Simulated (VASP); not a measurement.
**C: single-point calculation (part 2 of 2)**

The same run, continued: C (P1, 16 atoms in the cell); Kohn-Sham DFT of a periodic cell, LDA, VASP PAW LDA potentials, recommended, no spin polarisation (VASP 6.6.1); cutoff 520 eV, 3×3×3 k-mesh, fermi-dirac of 0.24 eV. The structure was built on a prototype by a generator; it need not be a known phase. It belongs to a series of runs on one base structure; here: dynamics from the last frame of the run before.

Geometry of the input (Å; fractional positions):
```
0.0000  3.6852  3.6852
3.6852  0.0000  3.6852
3.6852  3.6852  0.0000
C  -0.0159  0.0432  -0.0076
C  0.0969  0.1528  0.1385
C  -0.0272  0.0220  0.5494
C  0.1600  0.1182  0.6166
C  -0.0055  0.5191  0.0298
C  0.1150  0.6595  0.1254
C  0.0243  0.4709  0.5167
C  0.1361  0.6235  0.6429
C  0.4738  -0.0127  0.0455
C  0.6139  0.1537  0.1089
C  0.5354  -0.0007  0.4666
C  0.6023  0.1537  0.6490
C  0.5001  0.5373  0.0181
C  0.6098  0.6526  0.1317
C  0.4909  0.4889  0.5239
C  0.6667  0.5856  0.6425
```

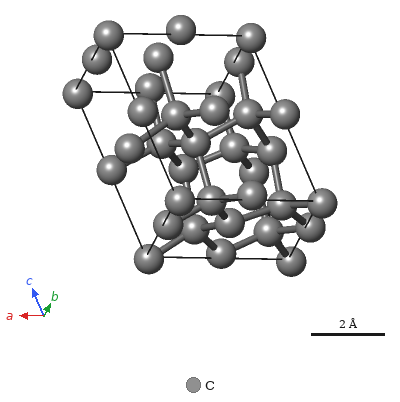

**Figure 1.** The structure as given in the input (ball-and-stick view of the cell of the calculation, set on other vectors, seen at an oblique angle).

Parts of OUTCAR, continued
```
 k-point     1 :       0.0000    0.0000    0.0000
  band No.  band energies     occupation
      1     -11.8484      2.00000
      2      -7.2904      2.00000
      3      -6.7691      2.00000
      4      -6.3835      2.00000
      5      -6.1077      2.00000
      6      -4.8785      2.00000
      7      -4.4928      2.00000
      8      -4.4253      2.00000
      9      -3.9187      2.00000
     10      -3.7889      2.00000
     11      -3.6205      2.00000
     12      -3.4845      2.00000
     13      -3.1944      2.00000
     14      -2.9617      2.00000
     15      -2.7389      2.00000
     16       2.0718      2.00000
     17       2.3675      2.00000
     18       2.6500      2.00000
     19       2.7328      2.00000
     20       2.8248      2.00000
     21       3.0702      2.00000
     22       4.5259      2.00000
     23       5.2510      2.00000
     24       5.6352      2.00000
     25       5.7585      2.00000
     26       5.8711      2.00000
     27       6.1300      2.00000
     28       6.6436      2.00000
     29       6.8659      2.00000
     30       7.8277      1.99991
     31       8.4541      1.99876
     32       9.3339      1.95282
     33      11.3748      0.01664
     34      11.7798      0.00310
     35      11.9375      0.00161
     36      12.2873      0.00037
     37      12.7304      0.00006
     38      13.0599      0.00001
     39      13.1636      0.00001
     40      13.7210      0.00000
     41      14.3223      0.00000
     42      14.5333      0.00000
     43      15.0664      0.00000
     44      15.2619      0.00000

 k-point     2 :       0.3333    0.0000    0.0000
  band No.  band energies     occupation
      1     -11.1506      2.00000
      2      -9.1123      2.00000
      3      -7.0372      2.00000
      4      -6.5152      2.00000
      5      -6.3343      2.00000
      6      -6.1450      2.00000
      7      -5.4237      2.00000
      8      -5.1570      2.00000
      9      -3.0542      2.00000
     10      -2.9248      2.00000
     11      -2.5294      2.00000
     12      -1.6215      2.00000
     13      -1.1593      2.00000
     14      -0.8049      2.00000
     15      -0.2250      2.00000
     16       0.9917      2.00000
     17       1.2420      2.00000
     18       1.5290      2.00000
     19       2.8039      2.00000
     20       2.9265      2.00000
     21       3.3543      2.00000
     22       3.4915      2.00000
     23       3.6459      2.00000
     24       3.8901      2.00000
     25       4.5567      2.00000
     26       4.6743      2.00000
     27       5.1095      2.00000
     28       5.3994      2.00000
     29       6.3366      2.00000
     30       6.9404      2.00000
     31       7.6042      1.99996
     32       8.2413      1.99949
     33      12.0592      0.00097
     34      12.4711      0.00017
     35      12.6748      0.00007
     36      13.7670      0.00000
     37      14.0323      0.00000
     38      14.2864      0.00000
     39      14.4276      0.00000
     40      14.6239      0.00000
     41      14.8329      0.00000
     42      15.2414      0.00000
     43      15.7190      0.00000
     44      15.9785      0.00000

 k-point     3 :       0.0000    0.3333    0.0000
  band No.  band energies     occupation
      1     -11.1589      2.00000
      2      -9.1022      2.00000
      3      -7.0057      2.00000
      4      -6.5984      2.00000
      5      -6.2545      2.00000
      6      -6.0413      2.00000
      7      -5.5478      2.00000
      8      -5.2202      2.00000
      9      -3.1801      2.00000
     10      -2.7014      2.00000
     11      -2.4257      2.00000
     12      -1.6039      2.00000
     13      -1.0923      2.00000
     14      -0.8714      2.00000
     15      -0.3940      2.00000
     16       0.8011      2.00000
     17       1.1431      2.00000
     18       1.4877      2.00000
     19       2.7191      2.00000
     20       3.0273      2.00000
     21       3.3261      2.00000
     22       3.4700      2.00000
     23       3.8539      2.00000
     24       4.2139      2.00000
     25       4.4487      2.00000
     26       5.0189      2.00000
     27       5.2041      2.00000
     28       5.4215      2.00000
     29       6.0428      2.00000
     30       6.8966      2.00000
     31       7.2628      1.99999
     32       8.1651      1.99963
     33      12.3507      0.00029
     34      12.7167      0.00006
     35      13.0493      0.00002
     36      13.6747      0.00000
     37      13.9230      0.00000
     38      14.2914      0.00000
     39      14.4855      0.00000
     40      14.7107      0.00000
     41      15.1194      0.00000
     42      15.4379      0.00000
     43      15.5171      0.00000
     44      15.9236      0.00000

 k-point     4 :       0.0000    0.0000    0.3333
  band No.  band energies     occupation
      1     -11.1541      2.00000
      2      -9.1249      2.00000
      3      -6.9936      2.00000
      4      -6.4919      2.00000
      5      -6.3178      2.00000
      6      -5.9985      2.00000
      7      -5.4981      2.00000
      8      -5.1139      2.00000
      9      -3.2986      2.00000
     10      -3.0336      2.00000
     11      -2.6640      2.00000
     12      -1.6407      2.00000
     13      -1.4715      2.00000
     14      -1.0150      2.00000
     15      -0.0341      2.00000
     16       1.3214      2.00000
     17       1.6675      2.00000
     18       1.8795      2.00000
     19       2.6823      2.00000
     20       2.9870      2.00000
     21       3.2642      2.00000
     22       3.5671      2.00000
     23       3.8186      2.00000
     24       4.2982      2.00000
     25       4.5766      2.00000
     26       4.8471      2.00000
     27       5.3431      2.00000
     28       5.4274      2.00000
     29       5.9746      2.00000
     30       6.2630      2.00000
     31       7.2355      1.99999
     32       7.8547      1.99990
     33      12.2286      0.00048
     34      12.5228      0.00014
     35      12.9886      0.00002
     36      13.6746      0.00000
     37      13.8583      0.00000
     38      14.0504      0.00000
     39      14.2369      0.00000
     40      14.5928      0.00000
     41      14.9361      0.00000
     42      15.2754      0.00000
     43      15.5633      0.00000
     44      15.8077      0.00000

 k-point     5 :       0.3333    0.3333    0.3333
  band No.  band energies     occupation
      1     -11.1481      2.00000
      2      -9.1229      2.00000
      3      -7.0689      2.00000
      4      -6.5387      2.00000
      5      -6.3740      2.00000
      6      -5.9896      2.00000
      7      -5.4737      2.00000
      8      -5.0669      2.00000
      9      -3.2661      2.00000
     10      -2.8951      2.00000
     11      -2.3949      2.00000
     12      -1.5596      2.00000
     13      -1.1881      2.00000
     14      -0.9647      2.00000
     15      -0.2337      2.00000
     16       0.7894      2.00000
     17       1.2533      2.00000
     18       1.5360      2.00000
     19       2.8898      2.00000
     20       3.1041      2.00000
     21       3.2210      2.00000
     22       3.4940      2.00000
     23       3.8375      2.00000
     24       4.0581      2.00000
     25       4.6978      2.00000
     26       4.8746      2.00000
     27       5.0785      2.00000
     28       5.3729      2.00000
     29       6.1459      2.00000
     30       6.6781      2.00000
     31       7.3489      1.99999
     32       8.2840      1.99939
     33      12.0635      0.00095
     34      12.7642      0.00005
     35      13.0050      0.00002
     36      13.4699      0.00000
     37      14.0159      0.00000
     38      14.4344      0.00000
     39      14.5898      0.00000
     40      14.7869      0.00000
     41      14.9807      0.00000
     42      15.0747      0.00000
     43      15.7209      0.00000
     44      16.0521      0.00000

 [... the levels of 8 k-points are left out ...]

 k-point    14 :       0.3333   -0.3333   -0.3333
  band No.  band energies     occupation
      1     -10.0350      2.00000
      2      -9.5788      2.00000
      3      -8.9450      2.00000
      4      -7.6307      2.00000
      5      -6.7228      2.00000
      6      -5.3604      2.00000
      7      -4.9278      2.00000
      8      -4.5051      2.00000
      9      -2.6285      2.00000
     10      -2.2642      2.00000
     11      -2.0422      2.00000
     12      -0.5410      2.00000
     13      -0.0973      2.00000
     14       0.5729      2.00000
     15       0.7390      2.00000
     16       0.9544      2.00000
     17       1.1898      2.00000
     18       1.5987      2.00000
     19       1.7444      2.00000
     20       2.1061      2.00000
     21       2.6749      2.00000
     22       2.9872      2.00000
     23       3.2355      2.00000
     24       3.4678      2.00000
     25       3.7006      2.00000
     26       4.3001      2.00000
     27       4.4956      2.00000
     28       4.7666      2.00000
     29       5.3281      2.00000
     30       5.7179      2.00000
     31       5.9288      2.00000
     32       7.8068      1.99992
     33      12.5752      0.00011
     34      13.2437      0.00001
     35      13.7339      0.00000
     36      14.2515      0.00000
     37      14.8867      0.00000
     38      15.3992      0.00000
     39      15.7216      0.00000
     40      15.9513      0.00000
     41      16.1180      0.00000
     42      16.4609      0.00000
     43      16.5493      0.00000
     44      17.0079      0.00000
 [bands above 44 left out]

------------------------ aborting loop because EDIFF is reached ----------------------------------------

  FORCE on cell =-STRESS in cart. coord.  units (eV):
  Direction    XX          YY          ZZ          XY          YZ          ZX
  --------------------------------------------------------------------------------------
  -------------------------------------------------------------------------------------
  Total      -24.6131511    -23.7775142    -23.3563356      0.9109554     -1.8428560      2.4115563
  in kB     -393.9584995   -380.5832815   -373.8418903     14.5807675    -29.4967830     38.5994097
  external PRESSURE =    -382.7945571 kB  Pullay stress =       0.0000000 kB

 VOLUME and BASIS-vectors are now :
 -----------------------------------------------------------------------------
  energy-cutoff  :      520.00
  volume of cell :      100.10
      direct lattice vectors                 reciprocal lattice vectors
     0.000000000  3.685240000  3.685240000    -0.135676374  0.135676374  0.135676374
     3.685240000  0.000000000  3.685240000     0.135676374 -0.135676374  0.135676374
     3.685240000  3.685240000  0.000000000     0.135676374  0.135676374 -0.135676374

 POSITION                                       TOTAL-FORCE (eV/Angst)
 -----------------------------------------------------------------------------------
      3.81634      7.28378      3.78564        -1.461396      2.635774     -1.142735
      1.07350      0.86760      0.92000         0.836073      2.507323     -0.502555
      2.10610      5.60974      3.66614        -5.476680     -1.443185      0.409101
      2.70790      2.86190      1.02510         1.700807     -0.623969     -1.243397
      2.02300      3.77484      5.57794        -2.593983     -2.255351      0.266097
      2.89280      0.88600      2.85420         0.140683      2.436045     -0.158246
      3.63950      1.99370      1.82480         2.562765     -1.872289      3.152090
      4.66720      2.87090      2.79950         2.087302     -1.329944     -1.505667
      3.80634      1.91410      5.38474         2.254148     -5.083781      5.397269
      0.96770      2.66350      2.82860         1.290527      3.388759     -0.363502
      5.40244      3.69270      5.65594         3.456222      2.136119     -2.233001
      2.95820      4.61160      2.78600        -5.233058      2.326391     -2.506864
      2.04670      1.90970      3.82280        -5.137206     -3.700732     -3.332487
      2.89030      2.73260      4.65230        -0.353392      4.905846     -1.122684
      3.73260      3.73970      3.61080         2.686897      0.221041      3.558030
      4.52580      4.82460      4.61490         3.240291     -4.248048      1.328551
 -----------------------------------------------------------------------------------
    total drift:                               -0.025148      0.003717      0.004030

  FREE ENERGIE OF THE ION-ELECTRON SYSTEM (eV)
  ---------------------------------------------------
  free  energy   TOTEN  =      -155.0790821112 eV

  energy  without entropy=     -155.0733494373  energy(sigma->0) =     -155.07621577
```

CONTCAR
```
C
   1.00000000000000
     0.0000000000000000    3.6852399999999998    3.6852399999999998
     3.6852399999999998    0.0000000000000000    3.6852399999999998
     3.6852399999999998    3.6852399999999998    0.0000000000000000
  C
    16
Direct
     0.9840715937000013    0.0431722221999991    0.9924021230999998
     0.0968864986000000    0.1527580293000028    0.1385391453000011
     0.9727697518000014    0.0220474107999991    0.5494486111999990
     0.1599760124000014    0.1181876893000009    0.6166084162999965
     0.9944779715999985    0.5191113739999977    0.0298352346000001
     0.1149721592000006    0.6595228532999968    0.1254463753000010
     0.0242860708999970    0.4708784230999967    0.5167099021999988
     0.1361105383000023    0.6235414789999965    0.6429160651999979
     0.4738497357000000    0.9873142590000015    0.0455465587000035
     0.6138541859000028    0.1536941963000018    0.1088938576999965
     0.5354061064999982    0.9993487533999996    0.4666181850000015
     0.6023216940999987    0.1536670610000002    0.6490486372999982
     0.5000759787999982    0.5372513052000016    0.0181263635000022
     0.6098110299000012    0.6526033582999986    0.1316874884999990
     0.4908635529999970    0.4889369484999975    0.5239143176999974
     0.6666729981999993    0.5855927972000003    0.6424954683999999

  0.00000000E+00  0.00000000E+00  0.00000000E+00
  0.00000000E+00  0.00000000E+00  0.00000000E+00
  0.00000000E+00  0.00000000E+00  0.00000000E+00
  0.00000000E+00  0.00000000E+00  0.00000000E+00
  0.00000000E+00  0.00000000E+00  0.00000000E+00
  0.00000000E+00  0.00000000E+00  0.00000000E+00
  0.00000000E+00  0.00000000E+00  0.00000000E+00
  0.00000000E+00  0.00000000E+00  0.00000000E+00
  0.00000000E+00  0.00000000E+00  0.00000000E+00
  0.00000000E+00  0.00000000E+00  0.00000000E+00
  0.00000000E+00  0.00000000E+00  0.00000000E+00
  0.00000000E+00  0.00000000E+00  0.00000000E+00
  0.00000000E+00  0.00000000E+00  0.00000000E+00
  0.00000000E+00  0.00000000E+00  0.00000000E+00
  0.00000000E+00  0.00000000E+00  0.00000000E+00
  0.00000000E+00  0.00000000E+00  0.00000000E+00
```

Results in brief

```json
{"quantity": "outcome", "value": "converged"}
{"quantity": "space group (tolerance 0.01 Å)", "value": "P1 (1)"}
{"quantity": "electrons treated", "value": "64"}
{"quantity": "free energy", "value": "−155.0791 eV"}
{"quantity": "Fermi energy", "value": "10.227 eV"}
{"quantity": "gap on the k-point mesh", "value": "2.04 eV"}
{"quantity": "pressure", "value": "−38.28 GPa"}
{"quantity": "largest force (length of the vector)", "value": "7.750 eV/Å"}
{"quantity": "hardware", "value": "1 thread of AMD EPYC (Zen 3), 64 GiB of memory available, shared host"}
{"quantity": "wall time", "value": "2.6 min"}
{"quantity": "peak memory", "value": "0.16 GiB"}
```

Points of doubt noted for this run: lda forms differ. The cell is under a tension of 38 GPa at this level, so it is not at its volume of zero pressure.
